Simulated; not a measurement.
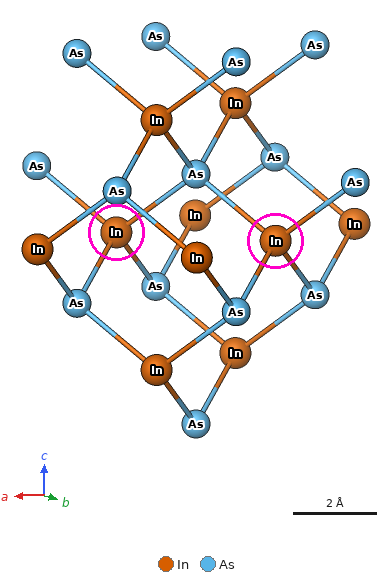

Perfect InAs. A ball-and-stick model of the atoms within 5.5 Å of one point, seen from a free direction.

All numbers below come from an electronic-structure code, DFT, PBEsol, PAW, plane waves. Set-up: plane-wave cutoff 420 eV; k-point mesh 1 × 1 × 1; mesh shifted by (0.25, 0.25, 0.25); collinear spin. Fermi-Dirac smearing of 0.01 eV. A uniform background neutralises the charged cell. The axes drawn are those of the host's conventional cell.

An indium atom is replaced by niobium and an indium atom is taken out (a vacancy), the two sites 4.3 Å apart at the ringed places, in charge state +1. The supercell has 64 sites, and the atoms are relaxed at the host's cell.

Predict the relaxed surroundings of the defect.

Answer. In the host the In atom has 4 As at 2.64 Å; the Nb atom ends with 4 As at 2.41 to 2.52 Å. Around the empty In site the host had 4 As at 2.64 Å; after relaxation the nearest atoms are 3 As at 2.29 to 2.39 Å. Of the host's atoms, an arsenic atom moves furthest from its site, by 0.34 Å. The Nb atom itself moves 0.10 Å from where it was put. The cell's net moment is 2.00 μB.

The relaxed defect, seen from the same direction:

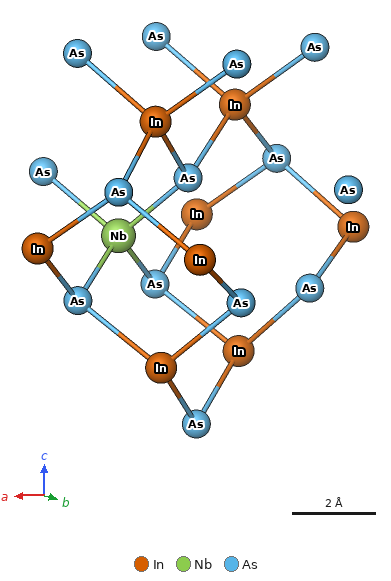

Limits of the set-up: the cell is charged, on a uniform background, and energies carry no finite-size correction.

The PBEsol relaxation behind this (63 atoms in its input) took 12 s on one NVIDIA GB200 GPU, with 8 threads of Arm Neoverse V2. Launch command: `dft run in.yaml --threads 8 --pin off --max-ram 118750MiB --runs-dir r --events-out ev --progress --plain --backend cuda --devices 0, --max-vram 170GiB`. The machine was shared, so the time is rough. The program was a development build.
